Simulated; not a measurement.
## TiAl2: a changed input and its effect

System: TiAl2 (6 atoms in the cell).
Method of run 1: DFT PBE, scalar-relativistic, plane waves, PAW, spin-polarised.

The structure was made by a generator, so it may or may not be a known phase. Text and figures count atoms from 1; the logs count them from 0 in places.

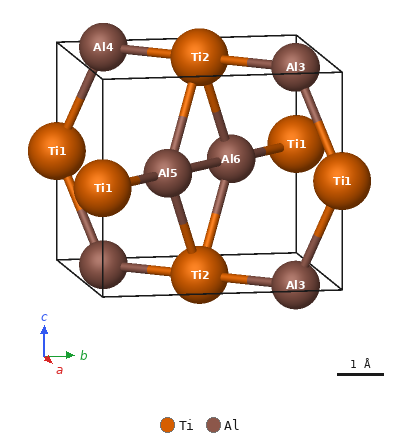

Figure 1. The structure (ball-and-stick view of the cell of the calculation, seen slightly off an axis; atoms are numbered from 1 in the order of the input). An atom can appear more than once, as a periodic image. Near neighbours in the periodic cell (some may lie outside the picture): Ti has 6 Al at 2.55 to 2.72 Å; Al has 1 Al at 2.47 Å and 3 Ti at 2.55 to 2.72 Å.

### The input, run 1
```yaml
crystal:
  lattice:
    - [5.3613134511, 0.0, 0.0]
    - [0.0, 5.3613134511, 0.0]
    - [0.0, 0.0, 4.8445010731]
  atoms:
    - { symbol: Ti, position: [0.0, 0.0, 0.5], spin: 1.0 }
    - { symbol: Ti, position: [0.5, 0.5, 0.0], spin: 1.0 }
    - { symbol: Al, position: [0.8368980413, 0.8368980413, 0.0] }
    - { symbol: Al, position: [0.1631019587, 0.1631019587, 0.0] }
    - { symbol: Al, position: [0.6631019587, 0.3368980413, 0.5] }
    - { symbol: Al, position: [0.3368980413, 0.6631019587, 0.5] }
basis:
  ecutwfc: 420
kpoints:
  mp_grid: { grid: [4, 4, 4] }
hamiltonian:
  xc: pbe
scf:
  occupations: { method: gaussian, width: 0.1 }
  lower_state_search: "off"
output:
  forces: true
  stress: true
  eigenvalues: true
  populations: true
magnetization:
  spin_polarized: true
```

Launched with:
```bash
dft run input.yaml --threads 1 --pin off --max-ram 2560MiB --backend cpu --events-out ev --progress --plain --runs-dir out
```

Hardware: 1 thread of Arm Neoverse V1, 24 GiB of memory available, shared host.

### Output, shortened to warnings, some set-up lines, iterations and results (run 1)
```
WARN: the starting moments were not kept: the SCF closed with an absolute magnetisation of 1.3e-5 μB, where they sum to 2 μB in size (2 sites). That is at most 0.1 of that sum. Measured as dr2_m measures the in/out step, that magnetisation stands 2.6e-11 eV from none, at or under the dr2_threshold of 1.0e-7 eV: it is no larger than a step whose dr2_m would equal this threshold. The system may …
Basis set: ecut = 420 eV, 2697 PW (Γ), exchange–correlation on 72×72×72 points (8 copies of the dense FFT grid, shifted against one another)
Symmetry: 16 space group operations
k-points: 18 of 64
Initial density: superposition of atomic densities (chi_scale 0.1, normalization cell)
[...]
SCF iter   1: F=—  HF=-7145.628315 eV  |F-HF|=—  |Δ(HF+E_count)|=         —  Δρ=2.84e-2 (↑2.62e-2 ↓2.84e-2)  dr2=2.97e0  dr2_m=4.52e-1  M=1.017 μB ∫|m|=1.152 μB  β_m=0.30  …
SCF iter   2: F=—  HF=-7145.323524 eV  |F-HF|=—  |Δ(HF+E_count)|=   3.05e-1  Δρ=2.20e-2 (↑2.20e-2 ↓2.00e-2)  dr2=1.60e0  dr2_m=2.91e-1  M=0.918 μB ∫|m|=1.035 μB  β_m=0.30  …
SCF iter   3: F=—  HF=-7144.930521 eV  |F-HF|=—  |Δ(HF+E_count)|=   3.93e-1  Δρ=1.24e-2 (↑1.20e-2 ↓1.24e-2)  dr2=1.46e-1  dr2_m=1.64e-1  M=0.868 μB ∫|m|=0.976 μB  β_m=0.30  …
SCF iter   4: F=—  HF=-7144.930203 eV  |F-HF|=—  |Δ(HF+E_count)|=   3.18e-4  Δρ=9.99e-3 (↑9.99e-3 ↓9.31e-3)  dr2=2.97e-2  dr2_m=1.07e-1  M=0.790 μB ∫|m|=0.890 μB  β_m=0.30  …
SCF iter   5: F=—  HF=-7144.938535 eV  |F-HF|=—  |Δ(HF+E_count)|=   8.33e-3  Δρ=7.68e-3 (↑7.68e-3 ↓7.23e-3)  dr2=3.14e-3  dr2_m=7.03e-2  M=0.728 μB ∫|m|=0.819 μB  β_m=0.30  …
[... 10 lines ...]
SCF iter  16: F=-7144.979526 eV  HF=-7144.979526 eV  |F-HF|=4.14e-8  |Δ(HF+E_count)|=   1.74e-7  Δρ=6.22e-6 (↑6.22e-6 ↓5.94e-6)  dr2=5.09e-8  dr2_m=2.80e-8  M=-0.001 μB …
SCF iter  17: F=-7144.979526 eV  HF=-7144.979526 eV  |F-HF|=8.20e-10  |Δ(HF+E_count)|=   7.61e-8  Δρ=2.17e-6 (↑2.17e-6 ↓1.64e-6)  dr2=9.29e-9  dr2_m=3.23e-9  M=0.000 μB …
SCF iter  18: F=-7144.979526 eV  HF=-7144.979526 eV  |F-HF|=1.21e-10  |Δ(HF+E_count)|=   1.90e-8  Δρ=4.02e-7 (↑4.02e-7 ↓2.52e-7)  dr2=2.73e-10  dr2_m=7.31e-11  M=0.000 μB …
SCF iter  19: F=-7144.979526 eV  HF=-7144.979526 eV  |F-HF|=8.19e-12  |Δ(HF+E_count)|=  4.86e-10  Δρ=9.55e-8 (↑9.55e-8 ↓6.88e-8)  dr2=2.55e-11  dr2_m=2.52e-12  M=-0.000 μB …
SCF 1 converged in 19 iterations: F = -7144.979526 eV  dr2 = 2.55e-11
SCF converged after 19 iterations
Magnetization: -0.0000 μB (18.0000 up, 18.0000 down)
Absolute magnetization: 0.0000 μB (∫|ρ↑−ρ↓|, with the PAW one-centre terms)
Spin contamination: 0.0000 ħ² per cell (⟨S²⟩ above its minimum at these occupations)
Per-site moments (μB) at R_I (Å): [(-3.689586336671667e-6, 1.0536797553320292), (-3.6895863367624328e-6, 1.053679755332029), (-1.980193551316824e-7, 1.020232894640998), (-1.9801935518401705e-7, 1.020232894640998), (-1.980193551211118e-7, 1.0202328946409975), (-1.9801935515922542e-7, …
Free energy (F): -7144.979526 eV
Harris-Foulkes:  -7144.979526 eV  (|F-HF|=8.19e-12)
Internal energy: -7144.952037 eV  (E = F + TS)
E sigma→0 (E₀):  -7144.965781 eV
Entropy (-TS):   -0.027489 eV (-4.581 meV/atom)
Fermi energy:    5.962711 eV
--- Per-component energies (eV) ---
  E_band       = -465.954834
  E_kinetic    = 625.823713
  E_local      = -2758.438119  (includes V_loc(G=0)·N_el)
  E_nonlocal   = 64.904038
  E_hartree    = 1155.468507
  E_xc         = -346.447924
  E_vxc        = -349.579218  (∫ρ·V_xc dr)
  E_paw        = -3966.897108  (= ΣΔE_a)
  E_vpaw       = -359.602474  (= ΣTr[D̂ρ^β])
  E_aug_tail   = 0.000241  (compensation charges beyond the density's cutoff)
  E_ewald      = -1919.365385
  E_smearing   = -0.027489  (= −TS)
  E_closure    = 0.000000  (closes the sum)
  Σ components = -7144.979526   (vs F -7144.979526, Δ=0.00e0)
--- Forces (eV/Å), atoms counted from 1 ---
  atom   1  Ti     0.00000000    -0.00000000     0.00000000
  atom   2  Ti     0.00000000     0.00000000     0.00000000
  atom   3  Al    -0.00280779    -0.00280779     0.00000000
  atom   4  Al     0.00280779     0.00280779     0.00000000
  atom   5  Al     0.00280779    -0.00280779     0.00000000
  atom   6  Al    -0.00280779     0.00280779     0.00000000
  max |Σ_I F_I| component: 8.67e-18 eV/Å
--- Stress (GPa, compression-positive) ---
        0.262800       0.000000       0.000000
        0.000000       0.262800       0.000000
        0.000000       0.000000       0.090429
  P = ⅓ Tr σ = 0.2053 GPa (2.053 kbar)
--- Löwdin populations: 6 sites ---
  site symbol       q [e]    m [muB]
     0     Ti     11.4304    -0.0000
     1     Ti     11.4304    -0.0000
     2     Al      3.2335    -0.0000
     3     Al      3.2335    -0.0000
     4     Al      3.2335    -0.0000
     5     Al      3.2335    -0.0000
  spilling = 0.005706 (of n_electrons = 36.000000)
```

The input of run 2 differs as follows (lines with − go, lines with + come):
```diff
-    - [5.3613134511, 0.0, 0.0]
-    - [0.0, 5.3613134511, 0.0]
-    - [0.0, 0.0, 4.8445010731]
+    - [4.62215745, 0.0, 0.0]
+    - [0.0, 4.62215745, 0.0]
+    - [0.0, 0.0, 4.62290796]
-    - { symbol: Ti, position: [0.0, 0.0, 0.5], spin: 1.0 }
-    - { symbol: Ti, position: [0.5, 0.5, 0.0], spin: 1.0 }
-    - { symbol: Al, position: [0.8368980413, 0.8368980413, 0.0] }
-    - { symbol: Al, position: [0.1631019587, 0.1631019587, 0.0] }
-    - { symbol: Al, position: [0.6631019587, 0.3368980413, 0.5] }
-    - { symbol: Al, position: [0.3368980413, 0.6631019587, 0.5] }
+    - { symbol: Ti, position: [0.0, 0.0, 0.5] }
+    - { symbol: Ti, position: [0.5, 0.5, 0.0] }
+    - { symbol: Al, position: [0.82035064, 0.82035064, 0.0] }
+    - { symbol: Al, position: [0.17964936, 0.17964936, 0.0] }
+    - { symbol: Al, position: [0.67964936, 0.32035064, 0.5] }
+    - { symbol: Al, position: [0.32035064, 0.67964936, 0.5] }
-  populations: true
-magnetization:
-  spin_polarized: true
```

What does this change do to the results?

With the same functional and potentials, run 2 lies 712.7 meV per atom higher. The pressure goes from 0.21 to 31.70 GPa. The largest force goes from 0.004 to 3.973 eV/Å. The volume per atom goes from 23.21 to 16.46 Å³. The SCF takes 7 iterations against 19. The plane waves at Γ go from 2697 to 1935. On the same kind of shared host run 2 took about 0.14 times as long. The two runs start from different initial densities, which also moves the count.

### Output, shortened to warnings, some set-up lines, iterations and results (run 2)
```
Basis set: ecut = 420 eV, 1935 PW (Γ), exchange–correlation on 64×64×64 points (8 copies of the dense FFT grid, shifted against one another)
Symmetry: 16 space group operations
k-points: 18 of 64
Initial density: superposition of atomic densities (neutral atoms: chi_scale 0, normalization atom), corrected by the library's trained network
[...]
SCF iter   1: F=—  HF=-7140.714946 eV  |F-HF|=—  |Δ(HF+E_count)|=         —  Δρ=7.17e-3  dr2=5.37e-2  ethr=1.77e-3  ⟨swp⟩=5.8  Hψ=1975  notcnv=0
SCF iter   2: F=—  HF=-7140.706267 eV  |F-HF|=—  |Δ(HF+E_count)|=   8.68e-3  Δρ=3.64e-3  dr2=1.35e-2  ethr=1.49e-4  ⟨swp⟩=1.0  Hψ=576  notcnv=0
SCF iter   3: F=—  HF=-7140.703623 eV  |F-HF|=—  |Δ(HF+E_count)|=   2.64e-3  Δρ=6.81e-4  dr2=5.30e-4  ethr=3.76e-5  ⟨swp⟩=2.4  Hψ=598  notcnv=0  defer=1
SCF iter   4: F=—  HF=-7140.703534 eV  |F-HF|=—  |Δ(HF+E_count)|=   8.86e-5  Δρ=1.81e-4  dr2=3.50e-5  ethr=1.47e-6  ⟨swp⟩=2.2  Hψ=588  notcnv=0  defer=1
SCF iter   5: F=—  HF=-7140.703508 eV  |F-HF|=—  |Δ(HF+E_count)|=   2.58e-5  Δρ=4.91e-5  dr2=2.59e-6  ethr=9.71e-8  ⟨swp⟩=2.7  Hψ=730  notcnv=0  defer=1
SCF iter   6: F=—  HF=-7140.703508 eV  |F-HF|=—  |Δ(HF+E_count)|=   4.95e-7  Δρ=1.19e-5  dr2=1.35e-7  ethr=7.19e-9  ⟨swp⟩=2.2  Hψ=618  notcnv=0  defer=1
SCF iter   7: F=-7140.703508 eV  HF=-7140.703508 eV  |F-HF|=2.56e-10  |Δ(HF+E_count)|=   9.75e-9  Δρ=2.06e-6  dr2=3.03e-9  ethr=2.78e-10  ⟨swp⟩=5.2  Hψ=1373  notcnv=0
SCF 1 converged in 7 iterations: F = -7140.703508 eV  dr2 = 3.03e-9
SCF converged after 7 iterations
Free energy (F): -7140.703508 eV
Harris-Foulkes:  -7140.703508 eV  (|F-HF|=2.56e-10)
Internal energy: -7140.676269 eV  (E = F + TS)
E sigma→0 (E₀):  -7140.689888 eV
Entropy (-TS):   -0.027239 eV (-4.540 meV/atom)
Fermi energy:    9.569032 eV
--- Per-component energies (eV) ---
  E_band       = -331.955066
  E_kinetic    = 660.160046
  E_local      = -2441.721948  (includes V_loc(G=0)·N_el)
  E_nonlocal   = 74.185849
  E_hartree    = 1055.379070
  E_xc         = -358.542708
  E_vxc        = -365.560826  (∫ρ·V_xc dr)
  E_paw        = -3974.240074  (= ΣΔE_a)
  E_vpaw       = -369.776215  (= ΣTr[D̂ρ^β])
  E_aug_tail   = 0.000226  (compensation charges beyond the density's cutoff)
  E_ewald      = -2155.896731
  E_smearing   = -0.027239  (= −TS)
  E_closure    = -0.000000  (closes the sum)
  Σ components = -7140.703508   (vs F -7140.703508, Δ=0.00e0)
--- Forces (eV/Å), atoms counted from 1 ---
  atom   1  Ti     0.00000000    -0.00000000     0.00000000
  atom   2  Ti     0.00000000     0.00000000     0.00000000
  atom   3  Al     2.80950804     2.80950804     0.00000000
  atom   4  Al    -2.80950804    -2.80950804     0.00000000
  atom   5  Al    -2.80950804     2.80950804     0.00000000
  atom   6  Al     2.80950804    -2.80950804     0.00000000
  max |Σ_I F_I| component: 0.00e0 eV/Å
--- Stress (GPa, compression-positive) ---
       40.380711       0.000000       0.000000
        0.000000      40.380711       0.000000
        0.000000       0.000000      14.351647
  P = ⅓ Tr σ = 31.7044 GPa (317.044 kbar)
```

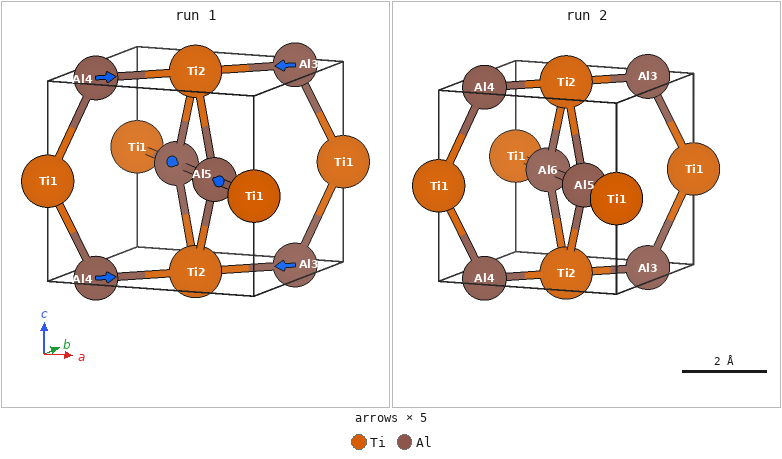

Figure 2. The two input geometries at one scale (ball-and-stick view of the cell of the calculation, seen slightly off an axis). The blue arrows on the first give the shifts of the atoms relative to the cell, magnified 5 times. The largest moves relative to the cell, 0.11 Å, are those of Al3, Al4, Al5 and Al6. Ti stays in place. The volume changes by −29.1 %, with a = b 5.361 → 4.622 Å (−13.8 %), c 4.845 → 4.623 Å (−4.6 %). Among the contacts that change: Ti1–Al5 2.554 → 2.094 Å, Ti1–Al3 2.720 → 2.593 Å, Al3–Al4 2.473 → 2.349 Å.

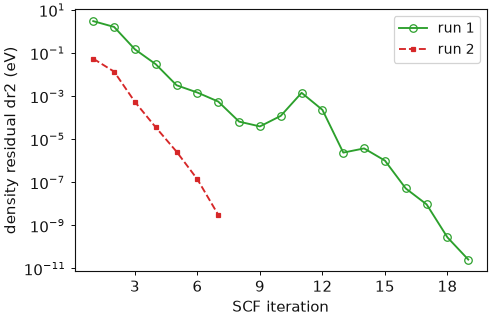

Figure 3. Convergence of the two runs: density residual dr2 against the SCF iteration. Run 1 takes 19 iterations in all, and run 2 takes 7.

### The two runs side by side

| quantity | run 1 | run 2 |
| --- | --- | --- |
| outcome | converged | converged |
| free energy per atom (eV) | −1190.8299 | −1190.1173 |
| energy per atom, smearing taken to zero (eV) | −1190.8276 | −1190.1150 |
| gap on the mesh (eV) | 0.00 | 0.00 |
| net moment of the cell (μB) | 0.00 | – |
| absolute moment of the cell (μB) | 0.00 | – |
| pressure (GPa) | 0.21 | 31.70 |
| volume per atom (Å³) | 23.21 | 16.46 |
| largest force (eV/Å) | 0.004 | 3.973 |
| SCF iterations | 19 | 7 |
| irreducible k-points | 18 | 18 |
| plane waves at Γ | 2697 | 1935 |
| wall time (shared host) | 18 s | 2.5 s |

For run 1: Warnings: starting moments were lost or changed.
